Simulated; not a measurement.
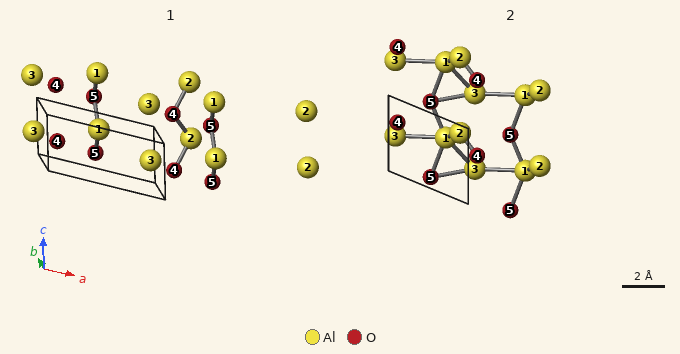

Two geometries of crystalline Al$_{3}$O$_{2}$ (built on the random type) (coarse preliminary run), drawn at one scale. One is the start of a relaxation, the other its converged end. A ball-and-stick model of the cell of the calculation, repeated 2 × 1 × 2 with one cell outlined, seen along the b axis.

These are results of DFT PBE, scalar-relativistic, plane waves, PAW, not measurements. Set-up: plane-wave cutoff 420 eV; k-point mesh 4 × 4 × 6; occupations gaussian; smearing width 0.1 eV; no spin polarisation; cell and atoms relaxed; force threshold 0.04 eV/Å; at most 70 steps.

Q: Which of the two is the end point?

A: Structure 1 is the relaxed one. Case: random cell without symmetry. Over 40 accepted moves (49 points after the start) the energy falls by 1748 meV per atom. Largest force component: 17 eV/Å at the start, 0.0058 eV/Å at the end. Pressure: 36.35 GPa at the start and 0.07 GPa at the end. The line search rejected the trial steps at points 15, 20, 31, 33, 41 of the run, counted from 0. The SCF was repeated 4 times at an unchanged geometry on a basis and grid sized afresh for the cell, which shifted the energy by 52.6 meV per atom at most. Al2 moves most relative to the cell: 2.14 Å roughly along [2 0 1]. By element the largest moves are Al 2.14 Å, O 1.33 Å. Cell: a 4.242 → 5.868 Å (+38.3 %), b 4.919 → 4.533 Å (−7.8 %), c 3.904 → 2.799 Å (−28.3 %), α 109.7° → 90.9°, β 114.0° → 104.9°, γ 81.6° → 99.8°. Volume +1.0 %. Among the contacts that change: Al1–Al2 2.130 → 5.187 Å, Al2–O5 3.657 → 1.861 Å, Al2–O4 3.046 → 1.838 Å, Al3–O5 2.203 → 3.238 Å. New near contacts form: Al2–O4 (3.05 → 1.84 Å), Al2–O5 (3.66 → 1.86 Å). Near contacts open: Al1–Al2 (2.13 → 5.19 Å), Al3–O5 (2.20 → 3.24 Å). Bond angles that change, for instance: Al1–O5–Al1 137.3° → 99.9°, O5–Al1–O5 137.3° → 99.9°, Al2–O4–Al3 108.9° → 125.3°. The space group stays P1 (No. 1). The run took 2.5 min on 1 thread of Intel(R) Xeon(R) 6975P-C (Granite Rapids), with other jobs on the host, peak memory 0.43 GiB.

Limits of the set-up: the k-point mesh may be coarse for a cell with partly filled bands.
